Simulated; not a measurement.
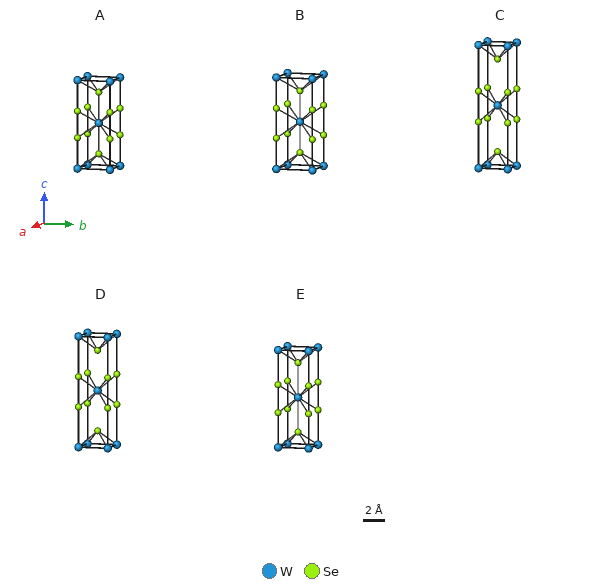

5 geometries from one relaxation of crystalline WSe$_{2}$ (built on the CrSi2-139 type type), in shuffled order. Style: ball-and-stick. Shown: the conventional cell (2 times the calculation's cell), slightly off an axis. Lengths and directions refer to the drawn axes.

Method: DFT, PBEsol, plane waves, PAW. Set-up: plane-wave cutoff 420 eV; k-point mesh 8 × 8 × 8; occupations fermi dirac; smearing width 0.03 eV; no spin polarisation; cell and atoms relaxed; force threshold 0.01 eV/Å; at most 120 steps.

Question: Put them in the order of the run, from the start to the converged end.

Answer: B, A, E, D, C. They are steps 0, 2, 4, 7, 17, at +1178 meV per atom, +611 meV per atom, +340 meV per atom, +54.2 meV per atom relative to the last. After 14 accepted moves (17 points after the start) the energy has fallen by 1178 meV per atom. Largest force component: 1.1 eV/Å at the start, 0.00031 eV/Å at the end. The pressure goes from −23.00 to 0.01 GPa. The line search rejected the trial step at point 8 of the run, counted from 0. At 2 points the geometry stayed and the basis and grid were re-selected for the new cell (energy shift of 15.1 meV per atom at most each time). The largest moves relative to the cell, 0.48 Å, are those of Se atoms. W stays in place. The volume changes by −11.7 %, with a = b 3.771 → 3.056 Å (−19.0 %), c 9.219 → 12.402 Å (+34.5 %). Some distances before and after: Se–W 3.110 → 4.661 Å, W–W 3.771 → 3.056 Å, Se–Se 3.771 → 3.056 Å, Se–Se 3.116 → 3.796 Å. Near contacts open: Se–W (3.11 → 4.66 Å). Bond angles that change, for instance: W–Se–W 121.3° → 109.1°, W–Se–W 76.1° → 70.3°. The space group stays I4/mmm (No. 139).

Run time: a run of the PBEsol relaxation behind this (3 atoms in its input) took 55 s of wall time on 2 threads of Arm Neoverse V2, with a peak memory of 0.45 GiB. Launch command: `dft run input.yaml --threads 2 --pin off --max-ram 2211MiB --backend cpu --events-out ev --progress --plain --runs-dir out`. The host was shared, so the time is rough. The program was a development build.
